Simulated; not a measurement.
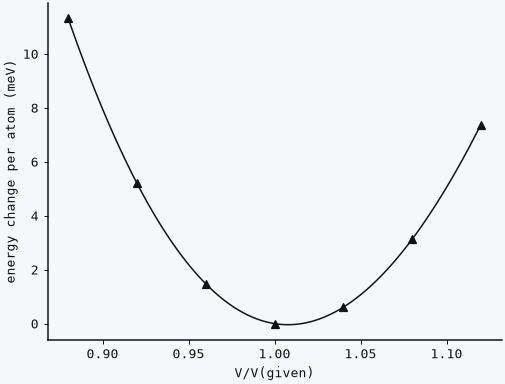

Plotted: energy change per atom against V/V(given).

Computed with an electronic-structure code: plane-wave DFT, scalar-relativistic PAW made under PBE with cores redone for the functional, no dispersion; the given relaxed cell is scaled uniformly, energy at zero smearing counts from the unscaled cell, pressure at the given Fermi-Dirac smearing is positive in compression. Level: LDA, no spin polarisation.

Q: For which of these solids was it computed?
A. Os, P6_3/mmc (No. 194), 13.8 Å³/atom
B. Ag, Fd-3m (No. 227), 26.1 Å³/atom
C. Yb, Fd-3m (No. 227), 65.7 Å³/atom

A: C, Yb: energy change per atom from 0.00 meV to 11.32 meV, V0 66.18 Å³/atom, B0 3.16 GPa. The others give: Ag, energy change per atom from 0.00 meV to 80.79 meV, V0 26.07 Å³/atom, B0 52.2 GPa; Os, energy change per atom from 0 meV to 343 meV, V0 13.74 Å³/atom, B0 443 GPa.

Timing: 21 timed runs behind this (inputs of 2 to 4 atoms) needed 1.1 to 8 s of wall time each (median 1.6 s), on 2 threads of Arm Neoverse V1 (where recorded). Some hosts were shared, so the times are rough. The program was a development build.
